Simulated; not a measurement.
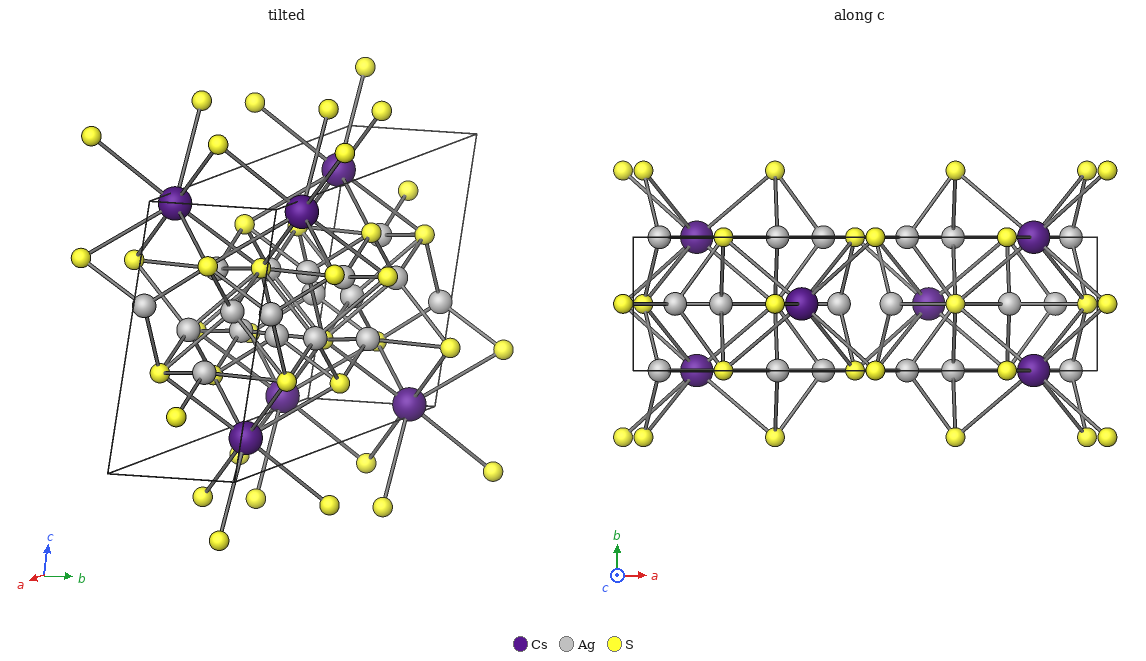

Structure drawing (ball-and-stick), viewed slightly off an axis and along the c axis. The wireframe shows the conventional unit cell. A few atoms beyond the faces are included. Cell: a = 16.60 Å, b = 4.40 Å, c = 9.02 Å, α = 90.00°, β = 112.61°, γ = 90.00°.

Shown is a generated cell, made by putting these elements into a known structure type (the compound may or may not exist in this form), as it stood before any relaxation. The program was used for an electronic-structure calculation on it.

Describe the arrangement of the atoms.

Answer. Chemical formula CsAg$_{3}$S$_{2}$. It takes space group C2/m (No. 12) on a base-centred monoclinic lattice. Cell content: 4 Cs, 12 Ag, 8 S, that is 4 formula units. The neighbours of Cs are seven S at about 3.6 to 3.7 Å. S takes two kinds of site: 4i with four Cs and four Ag (about 3.6 to 3.7 Å to Cs, 2.6 to 2.7 Å to Ag); 4i with six Ag and three Cs (about 2.6 to 3.1 Å to Ag, 3.7 Å to Cs). Some metal-metal contacts may not be counted. With all bonds counted the structure is a three-dimensional framework. Leaving out the bonds to Cs, what remains is Ag3S2 layers parallel to (001).

Theory: DFT, PAW plane waves, r2SCAN. Numerical settings: a cutoff energy of 500 eV, k-points about 0.25 Å⁻¹ apart, Gaussian smearing of 0.016 eV, no spin polarisation.

Does it come out as a metal, or with a gap?

Answer. A semiconductor at this level, with a gap of 0.63 eV on the k-mesh.

What net charge does each kind of atom have (Bader)?

Answer. Cs +0.81 e; Ag +0.32 e; S -0.88 e.

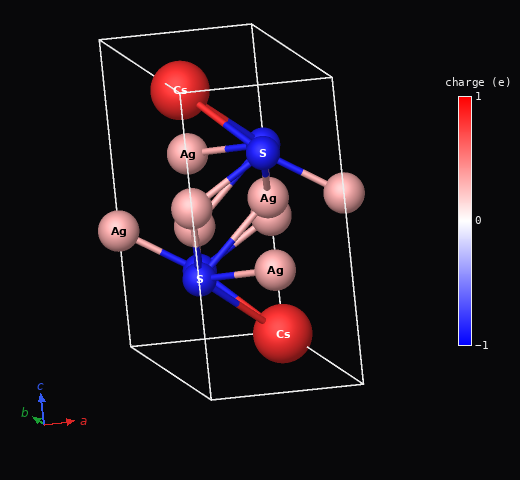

The atoms coloured by those charges. The run's cell of 12 atoms is drawn, so axes and origin can differ from the first picture.

Do the forces and the stress vanish for this geometry?

Answer. No. The largest force is 0.45 eV/Å, on S. The pressure is -2.3 GPa, so the cell would contract.

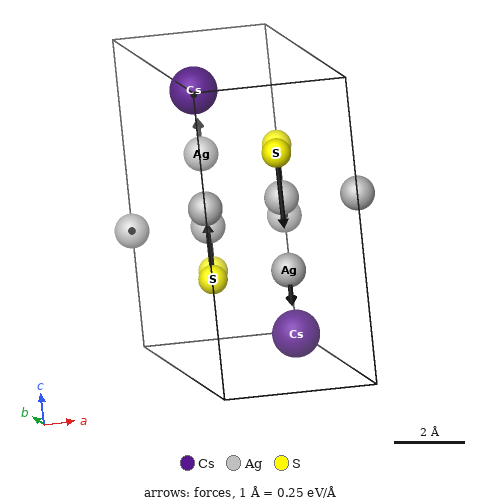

The forces as arrows. The run's cell of 12 atoms is drawn, so axes and origin can differ from the first picture.

Run time: the run behind this (12 atoms in its input) took 2.8 min of wall time on one thread (processor not recorded). The program was a development build.
